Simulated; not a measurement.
Consider Ba₃In₂Br₂O₅.

```cif
data_structure
_symmetry_space_group_name_H-M 'P 1'
_symmetry_Int_Tables_number 1
_cell_length_a 4.2425
_cell_length_b 4.2425
_cell_length_c 24.9678
_cell_angle_alpha 90.000
_cell_angle_beta 90.000
_cell_angle_gamma 90.000
_cell_volume 449.39
loop_
_atom_site_label
_atom_site_type_symbol
_atom_site_fract_x
_atom_site_fract_y
_atom_site_fract_z
_atom_site_occupancy
Ba1 Ba 0.00000 0.00000 0.50000 1
Ba2 Ba 0.50000 0.50000 0.00000 1
Ba3 Ba 0.00000 0.00000 0.33860 1
Ba4 Ba 0.50000 0.50000 0.83860 1
Ba5 Ba 0.00000 0.00000 0.66140 1
Ba6 Ba 0.50000 0.50000 0.16140 1
In1 In 0.00000 0.00000 0.08220 1
In2 In 0.50000 0.50000 0.58220 1
In3 In 0.00000 0.00000 0.91780 1
In4 In 0.50000 0.50000 0.41780 1
Br1 Br 0.00000 0.00000 0.20530 1
Br2 Br 0.50000 0.50000 0.70530 1
Br3 Br 0.00000 0.00000 0.79470 1
Br4 Br 0.50000 0.50000 0.29470 1
O1 O 0.00000 0.50000 0.09400 1
O2 O 0.50000 0.00000 0.59400 1
O3 O 0.50000 0.00000 0.09400 1
O4 O 0.00000 0.50000 0.59400 1
O5 O 0.50000 0.00000 0.40600 1
O6 O 0.00000 0.50000 0.90600 1
O7 O 0.00000 0.50000 0.40600 1
O8 O 0.50000 0.00000 0.90600 1
O9 O 0.00000 0.00000 0.00000 1
O10 O 0.50000 0.50000 0.50000 1
```

Space group I4/mmm; built by placing these elements on a known structure type; not relaxed (largest force 0.8 eV/Å); computed pressure about 4 GPa in this cell.

All numbers below come from DFT, PAW plane waves, r2SCAN.

Q: What can the converged electron localisation function tell about the bonding?

A: In–O (2.05 Å): the ELF peaks at about 0.80 in the valence shell of O, 0.6 Å from its nucleus, and is about 0.15 at the midpoint (no localised pair shows between them).
Ba–O (2.71 Å): the ELF is about 0.15 at the midpoint; a largely ionic contact.
In–Br (3.07 Å): the ELF is about 0.20 at the midpoint and 0.10 at its lowest between the atoms.
In–O (2.14 Å): the ELF peaks at about 0.80 in the valence shell of O, 0.6 Å from its nucleus, and is about 0.15 at the midpoint (no shared electron pair shows on this line).

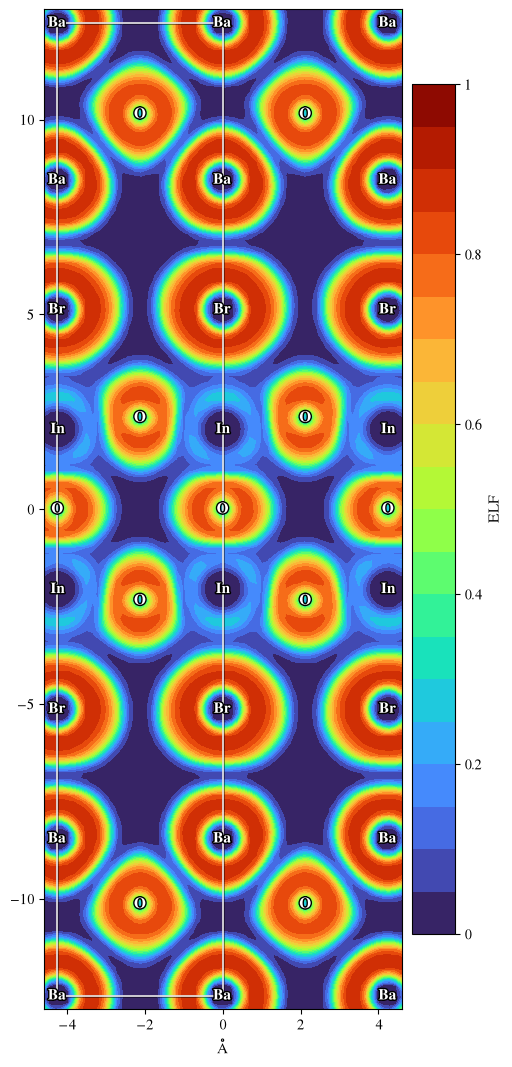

Computed electron localisation function on the (100) plane of the conventional cell. 

In a PAW calculation such maps are meaningful between the atoms, not at the nuclei.

Time and hardware: the run behind this (12 atoms in its input) needed 85 s of wall time on one thread (processor not recorded). The program was a development build.
